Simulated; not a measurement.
## Run report: MgO, molecular dynamics (part 2 of 2)

MgO (F-43m, 16 atoms in the cell); DFT, PBEsol, plane waves, PAW, no spin polarisation; cutoff 420 eV, 4×4×4 k-mesh, Fermi–Dirac smearing of 0.069 eV. The structure was built on a prototype by a generator. The geometry comes from this level: r2SCAN. It belongs to a series of runs on one base structure; here: NVT, Langevin thermostat at 800 K.

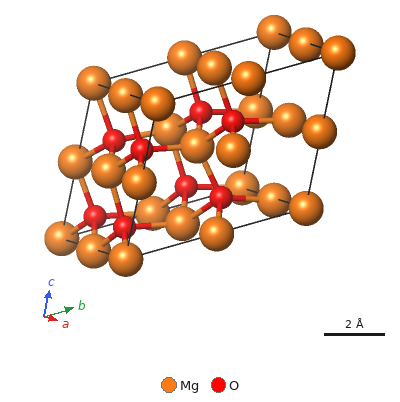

Fig. 1: The geometry at step 15 of the log (ball-and-stick view of the cell of the calculation, seen slightly off an axis).

**File md.tsv**
```
# step	time_fs	lagrangian_ev	e_kin_ev	conserved_ev	temperature_k	n_scf	instantaneous_pressure_gpa	pulay_correction_pressure_gpa	volume_ang3	basis_selection	selection_volumetric_strain	selection_max_deviatoric_strain	pulay_correction_read	pulay_correction_kernel_widenings	a_ang	b_ang	c_ang	alpha_deg	beta_deg	gamma_deg	quantum_kinetic_energy_ev	gyration_radius_ang	target_temperature_k	e_deformation_potential
0	0.000000	-1.9804546975e4	1.5511199872e0	nan	750.0000	7	nan	nan	nan	nan	nan	nan	nan	nan	nan	nan	nan	nan	nan	nan	nan	nan	nan	0.0000000000e0
1	1.500000	-1.9804521694e4	1.4390729914e0	nan	695.8229	6	nan	nan	nan	nan	nan	nan	nan	nan	nan	nan	nan	nan	nan	nan	nan	nan	nan	0.0000000000e0
2	3.000000	-1.9804450715e4	1.3259638841e0	nan	641.1322	6	nan	nan	nan	nan	nan	nan	nan	nan	nan	nan	nan	nan	nan	nan	nan	nan	nan	0.0000000000e0
3	4.500000	-1.9804342618e4	1.1969731956e0	nan	578.7624	6	nan	nan	nan	nan	nan	nan	nan	nan	nan	nan	nan	nan	nan	nan	nan	nan	nan	0.0000000000e0
4	6.000000	-1.9804204851e4	1.1124803749e0	nan	537.9083	6	nan	nan	nan	nan	nan	nan	nan	nan	nan	nan	nan	nan	nan	nan	nan	nan	nan	0.0000000000e0
5	7.500000	-1.9804054056e4	8.6111963495e-1	nan	416.3699	5	nan	nan	nan	nan	nan	nan	nan	nan	nan	nan	nan	nan	nan	nan	nan	nan	nan	0.0000000000e0
6	9.000000	-1.9803906333e4	7.7138734698e-1	nan	372.9824	5	nan	nan	nan	nan	nan	nan	nan	nan	nan	nan	nan	nan	nan	nan	nan	nan	nan	0.0000000000e0
7	10.500000	-1.9803769044e4	6.1870626496e-1	nan	299.1578	5	nan	nan	nan	nan	nan	nan	nan	nan	nan	nan	nan	nan	nan	nan	nan	nan	nan	0.0000000000e0
8	12.000000	-1.9803650782e4	4.7072708535e-1	nan	227.6067	5	nan	nan	nan	nan	nan	nan	nan	nan	nan	nan	nan	nan	nan	nan	nan	nan	nan	0.0000000000e0
9	13.500000	-1.9803565765e4	4.1135721921e-1	nan	198.9001	5	nan	nan	nan	nan	nan	nan	nan	nan	nan	nan	nan	nan	nan	nan	nan	nan	nan	0.0000000000e0
10	15.000000	-1.9803515500e4	3.7114786419e-1	nan	179.4580	6	nan	nan	nan	nan	nan	nan	nan	nan	nan	nan	nan	nan	nan	nan	nan	nan	nan	0.0000000000e0
11	16.500000	-1.9803494817e4	3.4684177002e-1	nan	167.7055	5	nan	nan	nan	nan	nan	nan	nan	nan	nan	nan	nan	nan	nan	nan	nan	nan	nan	0.0000000000e0
12	18.000000	-1.9803510531e4	3.5339777684e-1	nan	170.8755	5	nan	nan	nan	nan	nan	nan	nan	nan	nan	nan	nan	nan	nan	nan	nan	nan	nan	0.0000000000e0
13	19.500000	-1.9803558562e4	4.7576685398e-1	nan	230.0435	5	nan	nan	nan	nan	nan	nan	nan	nan	nan	nan	nan	nan	nan	nan	nan	nan	nan	0.0000000000e0
14	21.000000	-1.9803627268e4	5.3819731935e-1	nan	260.2300	5	nan	nan	nan	nan	nan	nan	nan	nan	nan	nan	nan	nan	nan	nan	nan	nan	nan	0.0000000000e0
15	22.500000	-1.9803710947e4	7.2584163421e-1	nan	350.9601	5	nan	nan	nan	nan	nan	nan	nan	nan	nan	nan	nan	nan	nan	nan	nan	nan	nan	0.0000000000e0
16	24.000000	-1.9803805981e4	8.8698066377e-1	nan	428.8743	5	nan	nan	nan	nan	nan	nan	nan	nan	nan	nan	nan	nan	nan	nan	nan	nan	nan	0.0000000000e0
17	25.500000	-1.9803897805e4	1.0228229714e0	nan	494.5570	5	nan	nan	nan	nan	nan	nan	nan	nan	nan	nan	nan	nan	nan	nan	nan	nan	nan	0.0000000000e0
18	27.000000	-1.9803971698e4	1.0870049645e0	nan	525.5904	5	nan	nan	nan	nan	nan	nan	nan	nan	nan	nan	nan	nan	nan	nan	nan	nan	nan	0.0000000000e0
19	28.500000	-1.9804023813e4	1.1109974072e0	nan	537.1912	5	nan	nan	nan	nan	nan	nan	nan	nan	nan	nan	nan	nan	nan	nan	nan	nan	nan	0.0000000000e0
20	30.000000	-1.9804057305e4	1.2153653230e0	nan	587.6554	6	nan	nan	nan	nan	nan	nan	nan	nan	nan	nan	nan	nan	nan	nan	nan	nan	nan	0.0000000000e0
21	31.500000	-1.9804075366e4	1.2852756553e0	nan	621.4585	5	nan	nan	nan	nan	nan	nan	nan	nan	nan	nan	nan	nan	nan	nan	nan	nan	nan	0.0000000000e0
22	33.000000	-1.9804071468e4	1.2529701519e0	nan	605.8381	5	nan	nan	nan	nan	nan	nan	nan	nan	nan	nan	nan	nan	nan	nan	nan	nan	nan	0.0000000000e0
23	34.500000	-1.9804046239e4	1.2601661397e0	nan	609.3175	5	nan	nan	nan	nan	nan	nan	nan	nan	nan	nan	nan	nan	nan	nan	nan	nan	nan	0.0000000000e0
24	36.000000	-1.9803998975e4	1.2636565568e0	nan	611.0052	5	nan	nan	nan	nan	nan	nan	nan	nan	nan	nan	nan	nan	nan	nan	nan	nan	nan	0.0000000000e0
25	37.500000	-1.9803924671e4	1.1485831517e0	nan	555.3647	5	nan	nan	nan	nan	nan	nan	nan	nan	nan	nan	nan	nan	nan	nan	nan	nan	nan	0.0000000000e0
26	39.000000	-1.9803827220e4	9.9263955342e-1	nan	479.9627	5	nan	nan	nan	nan	nan	nan	nan	nan	nan	nan	nan	nan	nan	nan	nan	nan	nan	0.0000000000e0
27	40.500000	-1.9803712426e4	8.7382773116e-1	nan	422.5146	5	nan	nan	nan	nan	nan	nan	nan	nan	nan	nan	nan	nan	nan	nan	nan	nan	nan	0.0000000000e0
28	42.000000	-1.9803593980e4	7.4142722732e-1	nan	358.4961	5	nan	nan	nan	nan	nan	nan	nan	nan	nan	nan	nan	nan	nan	nan	nan	nan	nan	0.0000000000e0
29	43.500000	-1.9803486132e4	6.1769520133e-1	nan	298.6690	5	nan	nan	nan	nan	nan	nan	nan	nan	nan	nan	nan	nan	nan	nan	nan	nan	nan	0.0000000000e0
30	45.000000	-1.9803398807e4	5.5504428393e-1	nan	268.3759	6	nan	nan	nan	nan	nan	nan	nan	nan	nan	nan	nan	nan	nan	nan	nan	nan	nan	0.0000000000e0
```

**Trajectory as extended XYZ (Å, eV, eV/Å), 7 of the 31 frames kept, from step=0 to step=30**
```
16
Lattice="0.0000 4.5640 4.5640 4.5640 0.0000 4.5640 4.5640 4.5640 0.0000" Properties=species:S:1:pos:R:3:forces:R:3 step=0 time_fs=0.0 energy=-19804.54698 temperature=750.0
Mg    0.0000    0.0000    0.0000    0.0000   0.0000   0.0000
O     1.1410    1.1410    1.1410    0.0000   0.0000   0.0000
Mg    2.2820    2.2820    0.0000    0.0000   0.0000   0.0000
O     3.4230    3.4230    1.1410    0.0000   0.0000   0.0000
Mg    2.2820    0.0000    2.2820    0.0000   0.0000   0.0000
O     3.4230    1.1410    3.4230    0.0000   0.0000   0.0000
Mg    4.5640    2.2820    2.2820    0.0000   0.0000   0.0000
O     5.7050    3.4230    3.4230    0.0000   0.0000   0.0000
Mg    0.0000    2.2820    2.2820    0.0000   0.0000   0.0000
O     1.1410    3.4230    3.4230    0.0000   0.0000   0.0000
Mg    2.2820    4.5640    2.2820    0.0000   0.0000   0.0000
O     3.4230    5.7050    3.4230    0.0000   0.0000   0.0000
Mg    2.2820    2.2820    4.5640    0.0000   0.0000   0.0000
O     3.4230    3.4230    5.7050    0.0000   0.0000   0.0000
Mg    4.5640    4.5640    4.5640    0.0000   0.0000   0.0000
O     5.7050    5.7050    5.7050    0.0000   0.0000   0.0000
16
Lattice="0.0000 4.5640 4.5640 4.5640 0.0000 4.5640 4.5640 4.5640 0.0000" Properties=species:S:1:pos:R:3:forces:R:3 step=5 time_fs=7.5 energy=-19804.05406 temperature=416.4
Mg    0.0137   -0.0032   -0.0380   -0.5143  -0.0785   0.8810
O     1.0977    1.1609    1.1711    0.6456  -0.7707  -0.4739
Mg    2.2348    2.2614   -0.0489    0.3870   0.3820   1.3058
O     3.3933    3.4316    1.2111    0.5870  -0.4092  -0.7634
Mg    2.2847   -0.0431    2.2936    0.3241   0.8936  -0.0604
O     3.4623    1.0828    3.4251   -0.4215   1.0868  -0.1950
Mg    4.6760    2.3163    2.2700   -1.4423  -0.4662   0.0945
O     5.7060    3.4590    3.4628    0.0428  -0.2213  -0.4836
Mg   -0.0104    2.2359    2.2796    0.0904   0.6638   0.1944
O     1.0685    3.4465    3.4009    1.0434  -0.4668   0.2077
Mg    2.3219    4.5955    2.2979   -1.0956  -0.7554  -0.5389
O     3.3639    5.7204    3.3930    0.5518   0.0674   0.6025
Mg    2.2678    2.3103    4.5877    0.4953  -0.2025  -0.6472
O     3.4935    3.4482    5.7500   -0.8946  -0.2748  -0.6668
Mg    4.5492    4.5723    4.5301   -0.0613   0.2855   0.5554
O     5.7032    5.6957    5.6837    0.2621   0.2662  -0.0120
16
Lattice="0.0000 4.5640 4.5640 4.5640 0.0000 4.5640 4.5640 4.5640 0.0000" Properties=species:S:1:pos:R:3:forces:R:3 step=10 time_fs=15.0 energy=-19803.51550 temperature=179.5
Mg    0.0201   -0.0205   -0.0364   -0.9383   0.1217   0.8235
O     1.0692    1.1484    1.1676    0.8851  -0.8165  -0.4305
Mg    2.2134    2.2468   -0.0759    0.1555   0.7620   2.0110
O     3.3790    3.4292    1.2548    0.7982  -0.4776  -1.1444
Mg    2.3022   -0.0596    2.3128    0.3953   1.3554  -0.2915
O     3.4907    1.0929    3.3866   -0.3762   1.0019   0.2658
Mg    4.7557    2.3237    2.2618   -2.4687  -0.3900   0.1010
O     5.6854    3.4933    3.4591    0.4801  -0.4477  -0.3331
Mg   -0.0337    2.2129    2.2954    0.4188   0.7152  -0.0729
O     1.0381    3.4387    3.3760    1.3293  -0.4444   0.4990
Mg    2.3191    4.6198    2.3046   -1.4102  -1.3242  -0.8836
O     3.3296    5.7251    3.3970    0.7652   0.1313   0.6635
Mg    2.2553    2.3270    4.5892    0.8688  -0.2411  -0.9417
O     3.5483    3.4715    5.7735   -1.5259  -0.5115  -0.8589
Mg    4.5262    4.5819    4.5139    0.0740   0.3697   0.7824
O     5.6994    5.7038    5.6700    0.5490   0.1958  -0.1897
16
Lattice="0.0000 4.5640 4.5640 4.5640 0.0000 4.5640 4.5640 4.5640 0.0000" Properties=species:S:1:pos:R:3:forces:R:3 step=15 time_fs=22.5 energy=-19803.71095 temperature=351.0
Mg    0.0092   -0.0368    0.0029   -0.9528   0.1107   0.0720
O     1.0947    1.1109    1.1313    0.4987  -0.2638   0.1779
Mg    2.2182    2.2474   -0.0552    0.0320   0.8143   1.4778
O     3.3728    3.4148    1.2721    0.6172  -0.2811  -1.2924
Mg    2.3005   -0.0297    2.3100    0.5533   1.0906  -0.1853
O     3.5272    1.1371    3.3635   -0.5342   0.4478   0.5658
Mg    4.7545    2.3175    2.2448   -2.2992  -0.1786   0.3554
O     5.6761    3.4991    3.4319    0.5988  -0.2894   0.1047
Mg   -0.0486    2.2003    2.3025    0.5790   0.5420  -0.5238
O     1.0372    3.4219    3.3580    0.9598  -0.2267   0.7528
Mg    2.2673    4.6192    2.2902   -0.8408  -1.2270  -0.5646
O     3.3352    5.7014    3.4026    0.3112   0.2755   0.4401
Mg    2.2525    2.3483    4.5658    1.0780  -0.2570  -0.8174
O     3.5481    3.4805    5.7740   -1.4599  -0.5687  -0.7531
Mg    4.5062    4.6114    4.5218    0.4519  -0.1408   0.5976
O     5.7180    5.7192    5.6605    0.4069   0.1521  -0.4076
16
Lattice="0.0000 4.5640 4.5640 4.5640 0.0000 4.5640 4.5640 4.5640 0.0000" Properties=species:S:1:pos:R:3:forces:R:3 step=20 time_fs=30.0 energy=-19804.05730 temperature=587.7
Mg   -0.0150   -0.0423    0.0584   -0.4617   0.0598  -0.7526
O     1.1477    1.0718    1.1104   -0.0507   0.3495   0.4663
Mg    2.2273    2.2628    0.0003    0.0612   0.6405   0.1583
O     3.3887    3.4148    1.2341   -0.0993  -0.0645  -0.8480
Mg    2.3029    0.0290    2.3038    0.7408   0.2905   0.1081
O     3.5550    1.1917    3.3964   -0.8040  -0.1168   0.4286
Mg    4.6856    2.3091    2.2253   -1.1986   0.3820   0.8440
O     5.6875    3.5145    3.3968    0.3421  -0.3250   0.5121
Mg   -0.0638    2.1774    2.2891    0.5964   0.7460  -0.5942
O     1.0737    3.4072    3.3566   -0.0585  -0.1243   0.5674
Mg    2.1759    4.5963    2.2646    0.3583  -0.5892  -0.0902
O     3.3647    5.6787    3.4005   -0.6109   0.3131   0.1861
Mg    2.2506    2.3709    4.5212    1.2193  -0.2988  -0.1503
O     3.5096    3.4724    5.7609   -0.8581  -0.3228  -0.5788
Mg    4.4987    4.6500    4.5381    0.6982  -0.7752   0.3946
O     5.7277    5.7683    5.6637    0.1255  -0.1647  -0.6513
16
Lattice="0.0000 4.5640 4.5640 4.5640 0.0000 4.5640 4.5640 4.5640 0.0000" Properties=species:S:1:pos:R:3:forces:R:3 step=25 time_fs=37.5 energy=-19803.92467 temperature=555.4
Mg   -0.0554   -0.0271    0.1016    0.5902   0.2884  -1.2114
O     1.2181    1.0435    1.1116   -0.8896   1.0863   0.1017
Mg    2.2506    2.3122    0.0447   -0.1734  -0.1019  -1.0609
O     3.4003    3.4229    1.1579   -0.7027  -0.0936   0.2675
Mg    2.3045    0.0915    2.3163    0.9835  -0.7151   0.2575
O     3.5513    1.2316    3.4528   -0.7064  -0.4602  -0.0503
Mg    4.6100    2.3011    2.2208   -0.0377   0.6992   0.7365
O     5.6894    3.5381    3.3628    0.1569  -0.5257   0.8359
Mg   -0.0707    2.1651    2.2575    0.3658   0.8430  -0.3440
O     1.0961    3.4138    3.3732   -0.9633  -0.3161   0.1777
Mg    2.0810    4.5581    2.2385    1.4458   0.3029   0.0947
O     3.3788    5.6667    3.3869   -0.9071   0.2568   0.1138
Mg    2.2736    2.3813    4.4713    0.7423  -0.2096   0.6195
O     3.4385    3.4564    5.7142    0.0358  -0.0358  -0.0015
Mg    4.5022    4.6408    4.5469    0.5099  -0.5376   0.0571
O     5.7476    5.8130    5.6566   -0.4499  -0.4810  -0.5938
16
Lattice="0.0000 4.5640 4.5640 4.5640 0.0000 4.5640 4.5640 4.5640 0.0000" Properties=species:S:1:pos:R:3:forces:R:3 step=30 time_fs=45.0 energy=-19803.39881 temperature=268.4
Mg   -0.0840   -0.0326    0.1204    1.6258   1.0857  -1.5483
O     1.2608    1.0221    1.1342   -1.4054   1.7448  -0.5719
Mg    2.2918    2.3536    0.0519   -0.8936  -1.1822  -1.7564
O     3.3987    3.4362    1.0854   -0.8649  -0.3786   1.6305
Mg    2.3135    0.1259    2.3381    1.1106  -1.2799   0.3475
O     3.5235    1.2612    3.5016   -0.2207  -0.7441  -0.5904
Mg    4.5574    2.3121    2.2335    0.7448   0.6191   0.4221
O     5.7043    3.5515    3.3587   -0.0268  -0.7229   0.8687
Mg   -0.0802    2.1783    2.2175    0.2816   0.5578  -0.0268
O     1.1114    3.4163    3.4134   -1.6478  -0.0222  -0.6385
Mg    2.0266    4.5296    2.2030    1.9259   0.6617   0.4635
O     3.3720    5.6684    3.3538   -0.6319   0.0557   0.3209
Mg    2.2832    2.4100    4.4381    0.4011  -0.5647   1.3194
O     3.3934    3.4358    5.6659    0.6873   0.4650   0.5817
Mg    4.5271    4.6290    4.5588   -0.0225  -0.1440  -0.4767
O     5.7654    5.8091    5.6389   -1.0637  -0.1512  -0.3454
```

This output came from the following input.

**Input file**
```yaml
crystal:
  lattice:
    - [0.0, 4.5640113248, 4.5640113248]
    - [4.5640113248, 0.0, 4.5640113248]
    - [4.5640113248, 4.5640113248, 0.0]
  atoms:
    - { symbol: Mg, position: [0.0, 0.0, 0.0] }
    - { symbol: O, position: [0.125, 0.125, 0.125] }
    - { symbol: Mg, position: [0.0, 0.0, 0.5] }
    - { symbol: O, position: [0.125, 0.125, 0.625] }
    - { symbol: Mg, position: [0.0, 0.5, 0.0] }
    - { symbol: O, position: [0.125, 0.625, 0.125] }
    - { symbol: Mg, position: [0.0, 0.5, 0.5] }
    - { symbol: O, position: [0.125, 0.625, 0.625] }
    - { symbol: Mg, position: [0.5, 0.0, 0.0] }
    - { symbol: O, position: [0.625, 0.125, 0.125] }
    - { symbol: Mg, position: [0.5, 0.0, 0.5] }
    - { symbol: O, position: [0.625, 0.125, 0.625] }
    - { symbol: Mg, position: [0.5, 0.5, 0.0] }
    - { symbol: O, position: [0.625, 0.625, 0.125] }
    - { symbol: Mg, position: [0.5, 0.5, 0.5] }
    - { symbol: O, position: [0.625, 0.625, 0.625] }
kpoints:
  mp_grid: { grid: [4, 4, 4] }
hamiltonian:
  xc: pbesol
scf:
  occupations: { method: fermi_dirac, width: 0.069 }
md:
  ensemble: nvt_langevin
  temperature: 800
  timestep: 1.5
  n_steps: 30
  initial_velocities: maxwell_boltzmann
  seed: 9880
```

Command:
```bash
dft run input.yaml --threads 4 --pin off --max-ram 3686MiB --backend cpu --events-out ev --progress --plain --runs-dir out
```

**Key numbers**

| quantity | value |
| --- | --- |
| outcome | finished |
| mean temperature over the second half | 485 K |
| trajectory | 30 steps, 45 fs |
| ensemble | nvt_langevin |
| temperature in the input | 800 K |
| time step | 1.5 fs |
| space group of the start (tolerance 0.01 Å) | F-43m (216) |
| electrons treated | 128 |
| potential energy (free energy of the electrons) (last step) | −19803.3988 eV |
| Fermi energy (last step) | 6.507 eV |
| largest force (length of the vector) (last step) | 2.494 eV/Å |
| hardware | 4 threads of an Arm (aarch64) CPU, shared host |
| wall time | 6.7 min (CPU time 27 min) |
| peak memory | 1.1 GiB |

So short a trajectory is not equilibrated. The logged temperature at the start can lie below the typed one, since it is counted over all degrees of freedom. The mean temperature stays far from the 800 K of the thermostat over the second half: the run isn't equilibrated.
